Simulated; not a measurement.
**Geometry relaxation, with input and output: ZnO**

The run: geometry relaxation of ZnO (I-43m, 8 atoms in the cell). Method and program: DFT PBE, scalar-relativistic, plane waves, PAW, no spin polarisation.

The structure was made by a generator, so it may or may not be a known phase. Figures and captions count atoms from 1; the log counts them from 0 in places.

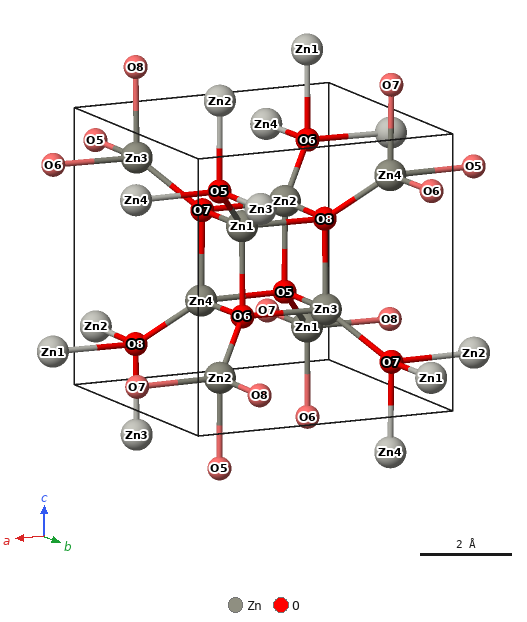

Figure 1. The input geometry (ball-and-stick view of the cell 2 times as large as that of the calculation, set on its symmetry axes, seen at an oblique angle; neighbours outside the cell are drawn fainter; atoms are numbered from 1 in the order of the input). Near neighbours in the crystal (not all of them lie inside the picture): Zn has 4 O at 1.88 to 2.05 Å; O has 4 Zn at 1.88 to 2.05 Å.

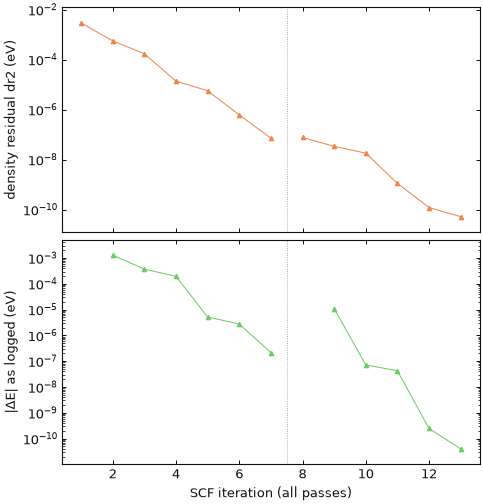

Figure 2. Convergence of the self-consistent field: density residual dr2 and size of the energy change against the SCF iteration. The dotted lines part the SCF passes of the relaxation: geometry steps, rejected trials and re-solves on a re-selected basis. The passes take 7 and 6 iterations.

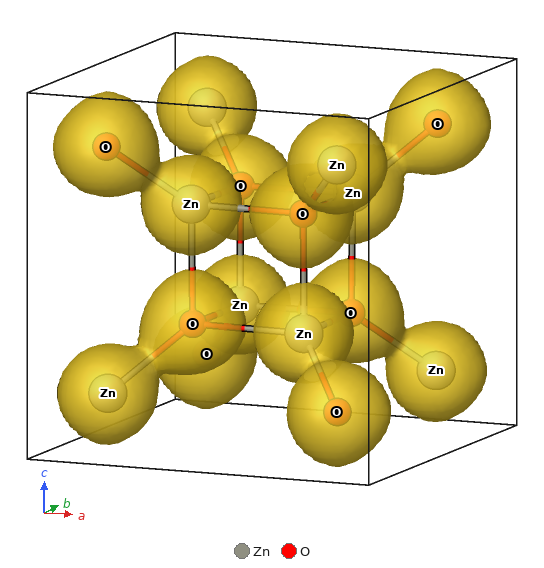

Figure 3. Isosurface of the valence pseudo-density at 0.6 e/Å³ (yellow), seen slightly off an axis. Sticks mark near contacts. The outline is the cell set on symmetry axes. At this value the density breaks into separate islands; it holds about 80 % of the electrons treated as valence. It is pinched off along the Zn–O (2.05 Å) contacts. On the grid the lowest density along these lines, outside the cores, is 0.75 e/Å³ (Zn–O, 1.88 Å) and 0.5 e/Å³ (Zn–O, 2.05 Å). Core electrons are frozen (PAW), so the fields are smoothed inside the atomic spheres.

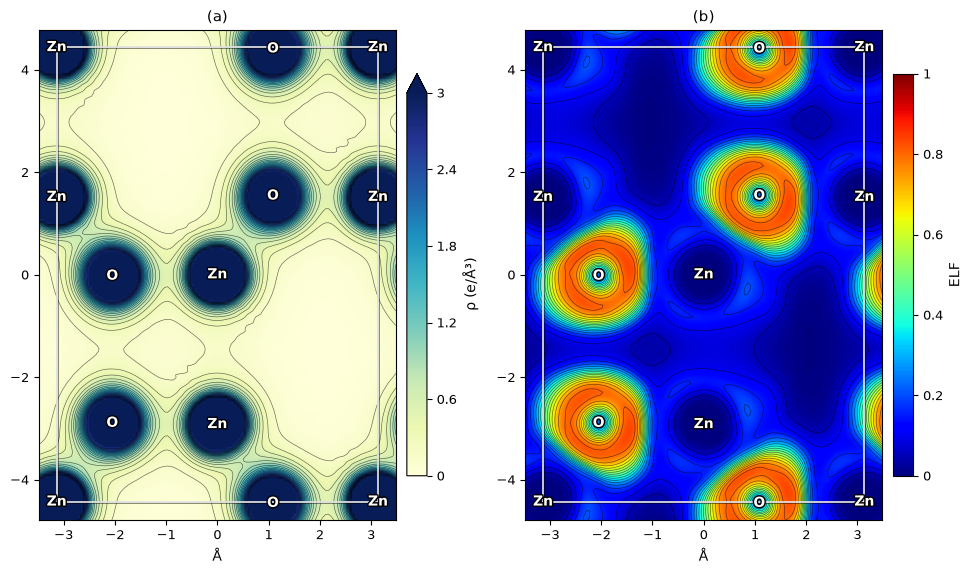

Figure 4. (a) valence electron density; (b) ELF on the (101̄) plane of the conventional cell. The section cuts through Zn and O sites. Zn–O (1.88 Å): the density is about 0.74 e/Å³ at the midpoint; the ELF is about 0.30 at the midpoint. Zn–O (2.05 Å): ρ is about 0.51 e/Å³ halfway; the ELF is about 0.20 at the midpoint. Away from the nuclei the density in this plane falls to 0.006 e/Å³ at its lowest.

These pictures come from the run below.

**Input file**
```yaml
crystal:
  lattice:
    - [-3.1350434774, 3.1350434774, 3.1350434774]
    - [3.1350434774, -3.1350434774, 3.1350434774]
    - [3.1350434774, 3.1350434774, -3.1350434774]
  atoms:
    - { symbol: Zn, position: [0.3295250965, 0.3295250965, 0.3295250965] }
    - { symbol: Zn, position: [0.0, 0.0, 0.6704749035] }
    - { symbol: Zn, position: [0.0, 0.6704749035, 0.0] }
    - { symbol: Zn, position: [0.6704749035, 0.0, 0.0] }
    - { symbol: O, position: [0.676259275, 0.676259275, 0.676259275] }
    - { symbol: O, position: [0.0, 0.0, 0.323740725] }
    - { symbol: O, position: [0.0, 0.323740725, 0.0] }
    - { symbol: O, position: [0.323740725, 0.0, 0.0] }
basis:
  ecutwfc: 420
kpoints:
  mp_grid: { grid: [6, 6, 6] }
hamiltonian:
  xc: pbe
scf:
  occupations: { method: gaussian, width: 0.02 }
output:
  forces: true
  stress: true
  eigenvalues: true
  write_density: true
  write_potential: true
  elf: true
  volumetric_format: npy
relax:
  adjacent_minimum: "off"
  f_tol: 0.01
  max_steps: 80
  cell: { stress_tol: 0.05 }
```

Command:
```bash
dft run input.yaml --threads 1 --pin off --max-ram 2560MiB --backend cpu --events-out ev --progress --plain --runs-dir out
```

**The program's output**
```
Engine: dft, aarch64-unknown-linux-gnu
Pseudopotentials: kind: paw
Pseudopotential: Zn, paw, valence charge 12, recommended cutoff 420 eV (normal), Zn.paw
Pseudopotential: O, paw, valence charge 6, recommended cutoff 420 eV (normal), O.paw
Functional definition: PBE
  parameter kappa = 0.804
  parameter beta = 0.06672455060314922
  exchange = pbe_x(kappa = kappa, mu = beta*pi^2/3)
  correlation = pbe_c(beta = beta)
Crystal: 8 atoms, lattice volume = 123.251 Å³
Basis set: ecut = 420 eV, 2347 PW (Γ), exchange–correlation on 80×80×80 points (8 copies of the dense FFT grid, shifted against one another)
Bands: 44, of which v1, the nominal top of the filled ones, is band 36 counted from 1 (35 counted from 0)
Symmetry: 24 space group operations
Space group: I-43m (ITA 217), of the structure as read, at distance tolerance 5.0e-5 Å
k-points: 16 of 216 (time reversal used)
Non-local potential: Zn, projectors of the file, l = 0: 2, l = 1: 2, l = 2: 3, l = 3: 1
Non-local potential: O, projectors of the file, l = 0: 2, l = 1: 2, l = 2: 1
PAW form: soft (Blöchl's): semilocal exchange-correlation on the pseudo side does not see the compensation charge
PAW one-centre angular grid: Zn, 590 points (default); XC on 64 Gauss nodes
PAW one-centre angular grid: O, 110 points (default); XC on 64 Gauss nodes
Initial density: superposition of atomic densities (neutral atoms: chi_scale 0, normalization atom), corrected by the library's trained network
Initial wavefunctions: pseudopotential atomic-orbital guess
Functional: x = pbe(κ = 0.804, μ = 0.2195149727645171), c = pbe(β = 0.06672455060314922)
SCF iter   1: F=—  HF=-15546.518872 eV  |F-HF|=—  |Δ(HF+E_count)|=         —  Δρ=1.92e-3  dr2=2.94e-3  ethr=1.77e-3  ⟨swp⟩=6.4  Hψ=2976  notcnv=0
preconditioner: auto → Resta (q_TF=auto, 2.494 Å⁻¹)  ε∞=6.6  [insulator: Δε(μ)=1.360 eV  Ē_g=11.949 eV  σ=0.020 eV  W_gap=1.00  n_scr=42 (ndim 8)  ℏωp=28.4 eV  f_vac=0.231  D(μ)=0.00/eV (n_scr^D=0)  ε∞_Penn≈6.6]
SCF iter   2: F=—  HF=-15546.520165 eV  |F-HF|=—  |Δ(HF+E_count)|=   1.29e-3  Δρ=9.91e-4  dr2=5.64e-4  ethr=4.08e-6  ⟨swp⟩=2.1  Hψ=1489  notcnv=0  defer=45
SCF iter   3: F=—  HF=-15546.520537 eV  |F-HF|=—  |Δ(HF+E_count)|=   3.72e-4  Δρ=4.23e-4  dr2=1.72e-4  ethr=7.84e-7  ⟨swp⟩=2.0  Hψ=1291  notcnv=0  defer=45
SCF iter   4: F=—  HF=-15546.520731 eV  |F-HF|=—  |Δ(HF+E_count)|=   1.94e-4  Δρ=8.94e-5  dr2=1.38e-5  ethr=2.39e-7  ⟨swp⟩=2.0  Hψ=1314  notcnv=0  defer=45
SCF iter   5: F=—  HF=-15546.520726 eV  |F-HF|=—  |Δ(HF+E_count)|=   5.19e-6  Δρ=9.31e-5  dr2=5.71e-6  ethr=1.91e-8  ⟨swp⟩=2.0  Hψ=1171  notcnv=0  defer=45
SCF iter   6: F=—  HF=-15546.520723 eV  |F-HF|=—  |Δ(HF+E_count)|=   2.76e-6  Δρ=2.52e-5  dr2=6.17e-7  ethr=7.94e-9  ⟨swp⟩=2.0  Hψ=1171  notcnv=0  defer=45
SCF iter   7: F=-15546.520723 eV  HF=-15546.520723 eV  |F-HF|=1.60e-7  |Δ(HF+E_count)|=   2.16e-7  Δρ=6.13e-6  dr2=7.22e-8  ethr=1.39e-10  ⟨swp⟩=10.1  Hψ=5280  notcnv=0
SCF 1 converged in 7 iterations: F = -15546.520723 eV  dr2 = 7.22e-8
  greatest PAW one-centre occupation: 0.988 electrons in one spin orbital (limit 2), on the Zn atom at site 3 (counted from 0), in its partial waves of l = 2
relax step   1: F+E_penalty+E_count = -15546.52072323 eV  Δ(F+E_penalty+E_count) = +0.000e0 eV  max|allowed force component| = 4.931e-3 eV/Å  Δτ_max = 0.0000 Å  P = +0.030 GPa  Ω = 123.251 Å³  (7 SCF iters, dr2 threshold 1.00e-7 eV, accepted)
Initial density: handed on by an earlier stage of this run
Initial wavefunctions: pseudopotential atomic-orbital guess (no wavefunctions were taken with the density)
iter 1 solved again at ethr=1.62e-7 eV; its pass at ethr=3.10e-3 eV (dr2=1.17e-4 eV) is discarded
SCF iter   1: F=—  HF=-15546.520734 eV  |F-HF|=—  |Δ(HF+E_count)|=         —  Δρ=6.44e-6  dr2=7.68e-8  ethr=1.62e-7  ⟨swp⟩=3.0  Hψ=4613  notcnv=0
preconditioner: auto → Resta (q_TF=auto, 2.494 Å⁻¹)  ε∞=6.7  [insulator: Δε(μ)=1.337 eV  Ē_g=11.929 eV  σ=0.020 eV  W_gap=1.00  n_scr=42 (ndim 8)  ℏωp=28.4 eV  f_vac=0.234  D(μ)=0.00/eV (n_scr^D=0)  ε∞_Penn≈6.7]
SCF iter   2: F=—  HF=-15546.520723 eV  |F-HF|=—  |Δ(HF+E_count)|=   1.10e-5  Δρ=4.10e-6  dr2=3.40e-8  ethr=1.07e-10  ⟨swp⟩=2.8  Hψ=1315  notcnv=0
SCF iter   3: F=—  HF=-15546.520723 eV  |F-HF|=—  |Δ(HF+E_count)|=   7.19e-8  Δρ=2.60e-6  dr2=1.81e-8  ethr=4.72e-11  ⟨swp⟩=2.0  Hψ=1067  notcnv=0
SCF iter   4: F=—  HF=-15546.520723 eV  |F-HF|=—  |Δ(HF+E_count)|=   4.26e-8  Δρ=1.14e-6  dr2=1.12e-9  ethr=2.51e-11  ⟨swp⟩=2.0  Hψ=1243  notcnv=0
SCF iter   5: F=—  HF=-15546.520723 eV  |F-HF|=—  |Δ(HF+E_count)|=  2.47e-10  Δρ=3.98e-7  dr2=1.21e-10  ethr=1.56e-12  ⟨swp⟩=2.0  Hψ=1216  notcnv=0
SCF iter   6: F=-15546.520723 eV  HF=-15546.520723 eV  |F-HF|=1.64e-11  |Δ(HF+E_count)|=  4.00e-11  Δρ=2.75e-7  dr2=5.21e-11  ethr=1.00e-12  ⟨swp⟩=6.0  Hψ=3556  notcnv=0
SCF 2 converged in 6 iterations: F = -15546.520723 eV  dr2 = 5.21e-11
relax step   2: F+E_penalty+E_count = -15546.52072327 eV  Δ(F+E_penalty+E_count) = -4.033e-8 eV  max|allowed force component| = 4.947e-3 eV/Å  Δτ_max = 0.0000 Å  P = +0.030 GPa  Ω = 123.251 Å³  stress off target by 2.97e-2 GPa  SCF on the basis re-selected at this cell (its energy is not comparable with the rows above)  (6 SCF iters)
basis re-selected at this cell: Δ(F+E_penalty+E_count) = -4.033e-8 eV, ΔP = -0.000 GPa vs the last step (what re-selecting the basis moved, of the pressure what is left beyond the Pulay correction that the steps carried, after the strain that the cell walked since its last selection, with what the two solves' SCF thresholds leave and, on support functions, any second-order correction that the steps lacked; it is no measure of the basis error at this ecutwfc). This SCF's stress stands 2.97e-2 GPa from its target on what of the cell is left free (relax.cell.stress_tol is 5.00e-2 GPa) and its largest allowed force component is 4.95e-3 eV/Å (relax.f_tol is 1.00e-2 eV/Å): within both
SCF converged after 6 iterations
Free energy (F): -15546.520723 eV
Harris-Foulkes:  -15546.520723 eV  (|F-HF|=1.64e-11)
Internal energy: -15546.520723 eV  (E = F + TS)
E sigma→0 (E₀):  -15546.520723 eV
Fermi energy:    4.710965 eV
--- Per-component energies (eV) ---
  E_band       = -71.159836
  E_kinetic    = 1219.478936
  E_local      = -10024.673793  (includes V_loc(G=0)·N_el)
  E_nonlocal   = 2668.664615
  E_hartree    = 4199.633695
  E_xc         = -838.165839
  E_vxc        = -577.123276  (∫ρ·V_xc dr)
  E_paw        = -7959.550117  (= ΣΔE_a)
  E_vpaw       = -1756.782358  (= ΣTr[D̂ρ^β])
  E_aug_tail   = 0.008090  (compensation charges beyond the density's cutoff)
  E_ewald      = -4811.916310
  E_smearing   = -0.000000  (= −TS)
  E_closure    = -0.000000  (closes the sum)
  Σ components = -15546.520723   (vs F -15546.520723, Δ=0.00e0)
--- Forces (eV/Å), atoms counted from 1 ---
  atom   1  Zn     0.00494745     0.00494745     0.00494745
  atom   2  Zn    -0.00494745    -0.00494745     0.00494745
  atom   3  Zn    -0.00494745     0.00494745    -0.00494745
  atom   4  Zn     0.00494745    -0.00494745    -0.00494745
  atom   5  O     -0.00252525    -0.00252525    -0.00252525
  atom   6  O      0.00252525     0.00252525    -0.00252525
  atom   7  O      0.00252525    -0.00252525     0.00252525
  atom   8  O     -0.00252525     0.00252525     0.00252525
  max |Σ_I F_I| component: 3.04e-17 eV/Å
--- Stress (GPa, compression-positive) ---
        0.029721       0.000000       0.000000
        0.000000       0.029721      -0.000000
        0.000000       0.000000       0.029721
  P = ⅓ Tr σ = 0.0297 GPa (0.297 kbar)
--- Band table (eV; the first three rows and the last of 16) ---
  k-point 0: bands = ["-13.4291", "-12.5455", "-12.5455", "-12.5455", "-1.5165", "-1.5165", "-1.5165", "-1.2603", "-1.2603", "-0.7028", "-0.7028", "-0.7028", "-0.5334", "-0.5334", "-0.5334", "-0.4643", "-0.3776", "-0.3646", "-0.3646", "-0.0826", "-0.0826", "-0.0826", "0.1464", "0.1464", "0.1464", "0.6967", "0.6967", "0.6967", "2.3906", "2.3906", "2.3906", "3.3462", "3.3462", "4.0422", "4.0422", "4.0422", "5.3794", "11.9452", "11.9452", "11.9452", "12.1797", "12.1797", "12.7735", "12.7735"]
  k-point 1: bands = ["-13.3830", "-12.5769", "-12.5659", "-12.5464", "-1.7184", "-1.5696", "-1.4731", "-1.2249", "-1.2080", "-0.8160", "-0.7668", "-0.7554", "-0.5817", "-0.5806", "-0.5570", "-0.5570", "-0.3448", "-0.3411", "-0.3358", "-0.0890", "-0.0815", "-0.0741", "0.1546", "0.1892", "0.5111", "0.7471", "0.8384", "0.8708", "2.2864", "2.3753", "2.5754", "3.2662", "3.4233", "3.5502", "3.9409", "3.9986", "6.0227", "11.0926", "11.3518", "11.5871", "12.0069", "12.0413", "12.8123", "12.9699"]
  k-point 2: bands = ["-13.2721", "-12.6635", "-12.6016", "-12.5480", "-2.0231", "-1.6590", "-1.3638", "-1.1502", "-1.1015", "-0.9786", "-0.8831", "-0.8379", "-0.6880", "-0.6683", "-0.6186", "-0.5881", "-0.3100", "-0.3021", "-0.2543", "-0.0785", "-0.0623", "-0.0568", "0.0930", "0.2044", "0.6137", "0.9121", "1.2799", "1.5828", "2.1787", "2.3555", "2.7544", "2.9403", "3.1296", "3.4979", "3.7288", "3.8586", "7.1347", "9.7647", "10.6524", "11.0789", "11.8399", "11.9749", "12.5175", "12.7949"]
  k-point 15: bands = ["-12.9520", "-12.7184", "-12.7184", "-12.7184", "-2.8783", "-1.2302", "-1.2302", "-1.2302", "-0.9133", "-0.9133", "-0.9133", "-0.6179", "-0.6179", "-0.6179", "-0.5153", "-0.5153", "-0.2495", "-0.2495", "-0.0382", "-0.0382", "-0.0382", "0.0799", "0.0799", "0.0799", "0.7514", "0.7514", "1.5177", "1.5496", "1.5496", "1.5496", "2.7663", "2.7663", "2.7663", "4.0046", "4.0046", "4.0046", "9.3782", "9.3782", "9.3782", "10.6411", "10.6411", "11.3183", "13.4232", "13.4232"]
--- Relaxed structure (1 steps of the walk, 1 accepted, 1 SCFs on fresh bases) ---
  F+E_penalty+E_count = -15546.52072327 eV   max|allowed force component| = 4.947e-3 eV/Å   (the final SCF, on the basis selected at the relaxed cell)
  cell:  # Å, volume = 123.2511 Å³
    - [-3.1350434774, 3.1350434774, 3.1350434774]
    - [3.1350434774, -3.1350434774, 3.1350434774]
    - [3.1350434774, 3.1350434774, -3.1350434774]
  atoms:
    - { symbol: Zn, position: [0.32952509650000006, 0.32952509650000006, 0.32952509650000006] }
    - { symbol: Zn, position: [0.0, 0.0, 0.6704749035000002] }
    - { symbol: Zn, position: [0.0, 0.6704749035000002, 0.0] }
    - { symbol: Zn, position: [0.6704749035000002, 0.0, 0.0] }
    - { symbol: O, position: [0.6762592750000002, 0.6762592750000002, 0.6762592750000002] }
    - { symbol: O, position: [0.0, 0.0, 0.323740725] }
    - { symbol: O, position: [0.0, 0.323740725, 0.0] }
    - { symbol: O, position: [0.323740725, 0.0, 0.0] }
```

**Trajectory as extended XYZ (Å, eV, eV/Å), 2 frames, from step=1 to step=2**
```
8
Lattice="-3.1350 3.1350 3.1350 3.1350 -3.1350 3.1350 3.1350 3.1350 -3.1350" Properties=species:S:1:pos:R:3:forces:R:3 step=1 energy=-15546.52072 pressure_GPa=0.03
Zn    1.0331    1.0331    1.0331    0.0049   0.0049   0.0049
Zn    2.1020    2.1020   -2.1020   -0.0049  -0.0049   0.0049
Zn    2.1020   -2.1020    2.1020   -0.0049   0.0049  -0.0049
Zn   -2.1020    2.1020    2.1020    0.0049  -0.0049  -0.0049
O     2.1201    2.1201    2.1201   -0.0025  -0.0025  -0.0025
O     1.0149    1.0149   -1.0149    0.0025   0.0025  -0.0025
O     1.0149   -1.0149    1.0149    0.0025  -0.0025   0.0025
O    -1.0149    1.0149    1.0149   -0.0025   0.0025   0.0025
8
Lattice="-3.1350 3.1350 3.1350 3.1350 -3.1350 3.1350 3.1350 3.1350 -3.1350" Properties=species:S:1:pos:R:3:forces:R:3 step=2 energy=-15546.52072 pressure_GPa=0.03
Zn    1.0331    1.0331    1.0331    0.0049   0.0049   0.0049
Zn    2.1020    2.1020   -2.1020   -0.0049  -0.0049   0.0049
Zn    2.1020   -2.1020    2.1020   -0.0049   0.0049  -0.0049
Zn   -2.1020    2.1020    2.1020    0.0049  -0.0049  -0.0049
O     2.1201    2.1201    2.1201   -0.0025  -0.0025  -0.0025
O     1.0149    1.0149   -1.0149    0.0025   0.0025  -0.0025
O     1.0149   -1.0149    1.0149    0.0025  -0.0025   0.0025
O    -1.0149    1.0149    1.0149   -0.0025   0.0025   0.0025
```

**Results in brief**

| quantity | value |
| --- | --- |
| outcome | converged |
| space group (tolerance 0.01 Å) | I-43m (217) |
| electrons treated | 72 |
| free energy | −15546.5207 eV |
| Fermi energy | 4.711 eV |
| gap on the k-point mesh | 1.34 eV |
| pressure | 0.03 GPa |
| final volume | 123.25 Å³ |
| largest force (length of the vector) at the end | 0.009 eV/Å |
| final cell | a = 5.430 Å, b = 5.430 Å, c = 5.430 Å, α = 109.47°, β = 109.47°, γ = 109.47° |
| hardware | 1 thread of Arm Neoverse V2, 24 GiB of memory available, shared host |
| wall time | 18 s |
| peak memory | 0.37 GiB |
